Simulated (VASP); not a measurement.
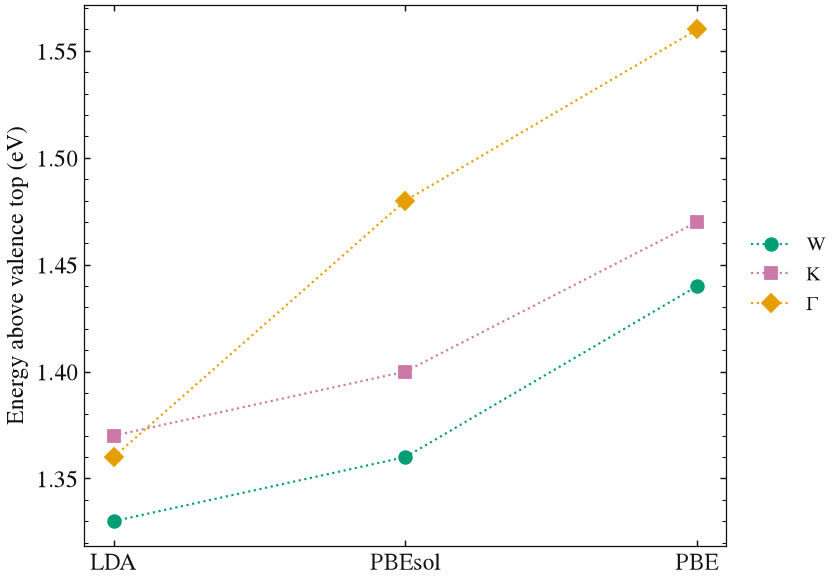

Lowest conduction level at each named k point, counted from the valence-band top at W, by several methods on one cell of zincblende LaAs, space group F-43m, 2 atoms in the primitive cell, relaxed with r2SCAN; cubic a = 6.800 Å. All runs are without spin-orbit coupling and carry no moments.

| method | program | W (eV) | K (eV) | Γ (eV) |
| --- | --- | --- | --- | --- |
| LDA | VASP | 1.33 | 1.37 | 1.36 |
| PBEsol | VASP | 1.36 | 1.40 | 1.48 |
| PBE | VASP | 1.44 | 1.47 | 1.56 |

### One method is left out: r2SCAN. Predict its row. It was run as: r2SCAN, VASP PAW recommended PBE set, 6×6×6 k mesh, 520 eV cutoff, Gaussian smearing of 0.01 eV (VASP 6.6.1).

A meta-GGA of this kind opens the gap over the LDA and GGA values shown, the highest of which is 1.44 eV (PBE) at W. r2SCAN gives 1.68 eV at W, 1.73 eV at K and 1.98 eV at Γ, which is +0.24 eV from PBE at W.

### Does r2SCAN shift these levels rigidly from PBE?

The shifts are +0.24 eV at W, +0.26 eV at K and +0.42 eV at Γ, and at points that aren't plotted +0.42 eV (L) and +0.26 eV (X): over the named points that both runs hold, a spread of 0.18 eV on a mean of 0.32 eV, so one shift doesn't describe them.

### How do the methods rank at W?

From low to high: LDA 1.33, PBEsol 1.36, PBE 1.44, r2SCAN 1.68 eV. Too close to rank are LDA against PBEsol (different potentials).

Settings. LDA: VASP PAW recommended LDA set, 6×6×6 k mesh, 520 eV cutoff, Gaussian smearing of 0.01 eV (VASP 6.6.1). PBEsol: VASP PAW recommended PBE set, 6×6×6 k mesh, 520 eV cutoff, Gaussian smearing of 0.01 eV (VASP 6.6.1). PBE: VASP PAW recommended PBE set, 6×6×6 k mesh, 520 eV cutoff, Fermi-Dirac smearing of 0.02 eV (VASP 6.6.1).

Spin-orbit coupling is left out, which matters for La and As. Semilocal functionals put the empty 4f levels of La too low. LDA, GGA and most meta-GGA functionals understate gaps. The usual form of LaAs is rocksalt. PBEsol and r2SCAN: the PAW data sets were made with another functional.

Wall time of the runs with 2 atoms in the input: LDA single point, 30 s; PBEsol single point, 44 s; PBE single point, 44 s; r2SCAN single point, 1.7 min. They ran on one MPI rank of Intel Xeon Platinum 8488C. Launch command: `mpirun -np 1 vasp_std`. Each time covers all that its run computed. The hosts were shared, so the times are rough.
